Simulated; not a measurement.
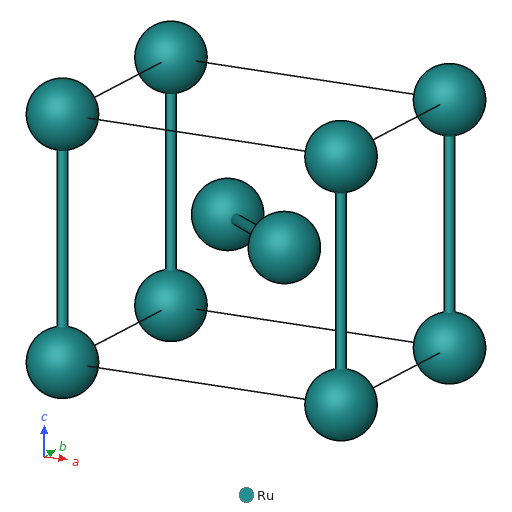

System: Ru, space group P6/mmm (No. 191). The picture shows the conventional cell.

Structure:
```
Ru
1.0
     4.26878    0.00000    0.00000
    -2.13439    3.69687    0.00000
     0.00000    0.00000    2.68198
Ru
3
Cartesian
  2.1344 3.6969 0.0000
  0.0000 2.4646 1.3410
  2.1344 1.2323 1.3410
```

How it was computed, with an electronic-structure code: plane-wave DFT, scalar-relativistic PAW made under PBE with cores redone for the functional, no dispersion; the given relaxed cell is scaled uniformly, energy at zero smearing counts from the unscaled cell, pressure at the given Fermi-Dirac smearing is positive in compression. Level: PBE, spin-polarised. The state reached is without moments.

```tsv
setting	value
wave cutoff	420 eV
smearing width	0.05 eV
k mesh	10×10×13
```

V(given) is 14.11 Å³/atom.

Describe the result: the energy change per atom and pressure against V/V(given). The V/V(given) takes the values 0.88, 0.92, 0.96, 1.00, 1.04, 1.08, 1.12.

A third-order Birch–Murnaghan fit gives V0 = 14.10 Å³/atom, B0 = 294 GPa and B′ = 4.8. The energy change per atom is 238 meV at V/V(given) 0.88 and 150 meV at 1.12; the lowest computed point is at V/V(given) 1.00 (0 meV). The pressure falls from 51.01 GPa at V/V(given) 0.88 to −25.24 GPa at 1.12, and changes sign near 1.00.

| V/V(given) | energy change per atom (meV) | pressure (GPa) |
| --- | --- | --- |
| 0.88 | 238 | 51.01 |
| 0.92 | 97 | 29.94 |
| 0.96 | 22 | 13.23 |
| 1.00 | 0 | −0.02 |
| 1.04 | 20 | −10.50 |
| 1.08 | 72 | −18.76 |
| 1.12 | 150 | −25.24 |

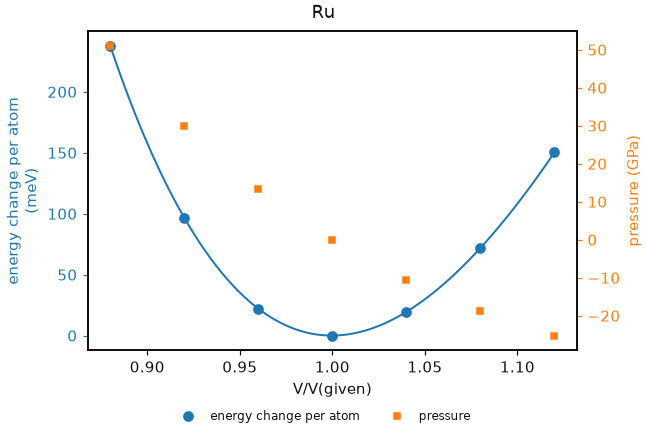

Caveats: search for a lower magnetic state is off.

Cost: 7 timed runs behind this (PBE equation of state; inputs of 3 atoms) took 14 to 23 s of wall time each (median 19 s), on 2 threads of Arm Neoverse V1. Launch command: `dft run input.yaml --threads 2 --pin off --max-ram 6144MiB --backend cpu --events-out ev --progress --plain --runs-dir out`. The hosts were shared, and the program was a development build.
